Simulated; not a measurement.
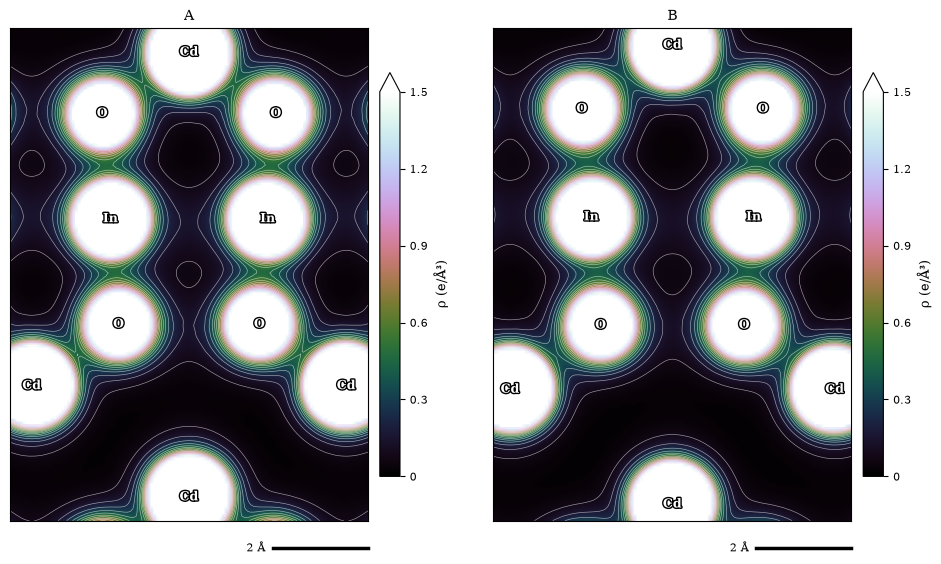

CdIn$_{2}$O$_{4}$. The valence electron density of two cells that differ in size, on the (11̄0) plane of each (indices in the axes of the calculation cell), at one length scale and on one colour scale; one has 14.4 and the other 15.9 Å³ an atom.

Space group Fd-3m; a generated structure, not necessarily the stable one.

Method: DFT PBE, scalar-relativistic, plane waves, PAW.

The larger cell:

```
Cd In O
1.0
     0.00000    4.80845    4.80845
     4.80845    0.00000    4.80845
     4.80845    4.80845    0.00000
Cd In O
2 4 8
Direct
  0.00000 0.00000 0.00000
  0.25000 0.25000 0.25000
  0.62500 0.62500 0.12500
  0.62500 0.12500 0.62500
  0.12500 0.62500 0.62500
  0.62500 0.62500 0.62500
  0.41845 0.86052 0.86052
  0.86052 0.86052 0.41845
  0.86052 0.41845 0.86052
  0.86052 0.86052 0.86052
  0.83155 0.38948 0.38948
  0.38948 0.83155 0.38948
  0.38948 0.38948 0.83155
  0.38948 0.38948 0.38948
```

The smaller cell: a = 6.588 Å, b = 6.588 Å, c = 6.588 Å, α = 60.00°, β = 60.00°, γ = 60.00°.

**Which is the denser cell? Describe the effect of the change.**

Panel A is the smaller cell, by 9 % in volume. From the larger cell to the smaller, the shortest Cd–O contact goes from 2.32 to 2.23 Å, and the density at its midpoint from 0.37 to 0.46 e/Å³; In–O goes from 2.27 to 2.21 Å, and the density at its midpoint from 0.42 to 0.47 e/Å³; the pressure goes from −10 to 0.0 GPa; the Kohn–Sham gap goes from 0.54 eV to 0.92 eV.

Wall times with 14 atoms in the input: PBE relaxation, 31 s; PBE single point, 68 s. They ran on one thread of Intel Xeon 6975P-C (Granite Rapids). Launch command: `dft run input.yaml --threads 1 --pin off --max-ram 2560MiB --backend cpu --events-out ev --progress --plain --runs-dir out`. Each time covers all that its run computed. The hosts were shared, and the program was a development build.
